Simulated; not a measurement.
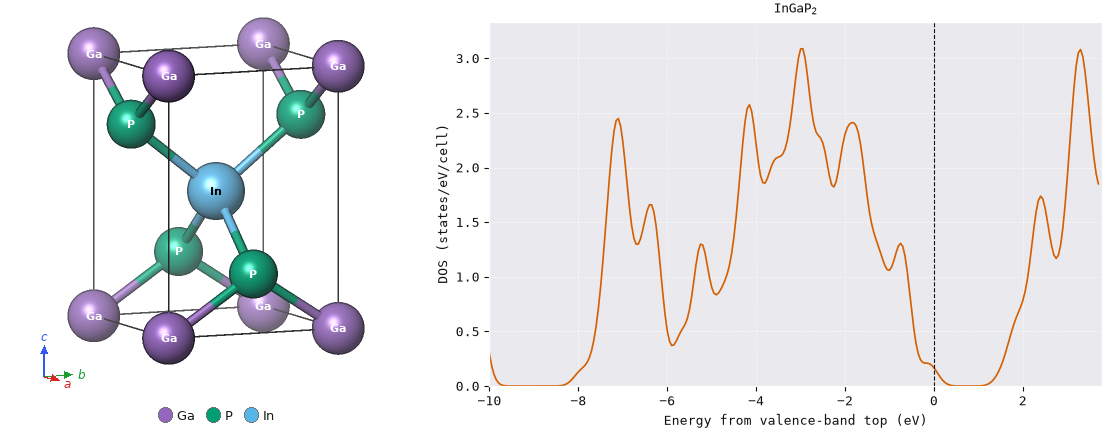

Density of states, beside the structure. Energies are counted from the top of the valence band. The curve is built from the levels of the k mesh with Gaussians 0.4 eV wide, which also blur the band edges.

Input of the run:

```
crystal:
  lattice:
    - [3.7684751665, 0.0, 0.0]
    - [0.0, 3.7684751665, 0.0]
    - [0.0, 0.0, 5.3761245867]
  atoms:
    - { symbol: Ga, position: [0.0, 0.0, 0.0] }
    - { symbol: P, position: [0.0, 0.5, 0.2262917365] }
    - { symbol: In, position: [0.5, 0.5, 0.5] }
    - { symbol: P, position: [0.5, 0.0, 0.7737082635] }
kpoints:
  mp_grid: { grid: [6, 6, 4] }
  band_path:
    path:
      - [0.0, 0.0, 0.0]
      - [0.0, 0.5, 0.0]
      - [0.5, 0.5, 0.0]
      - [0.0, 0.0, 0.5]
      - [0.0, 0.5, 0.5]
      - [0.5, 0.5, 0.5]
    npoints: 1
hamiltonian:
  xc: r2scan
scf:
  occupations: { method: fixed }
  n_extra_bands: 5
output:
  forces: true
  stress: true
  eigenvalues: true
```

> Metal or insulator, going by the density of states?

There is a gap; over the k points computed it is 1.51 eV (indirect; the smallest direct gap is 1.69 eV).

> How wide is the upper valence band?

The upper group of valence states starts about 8.0 eV under the valence-band top, with a gap beneath it; it holds about 12 electrons a cell.

The cell is at 21 GPa in this functional.

Cost: the r2SCAN single point behind this (4 atoms in its input) took 5 s (wall time) on 4 threads (processor not recorded). The program was a development build.
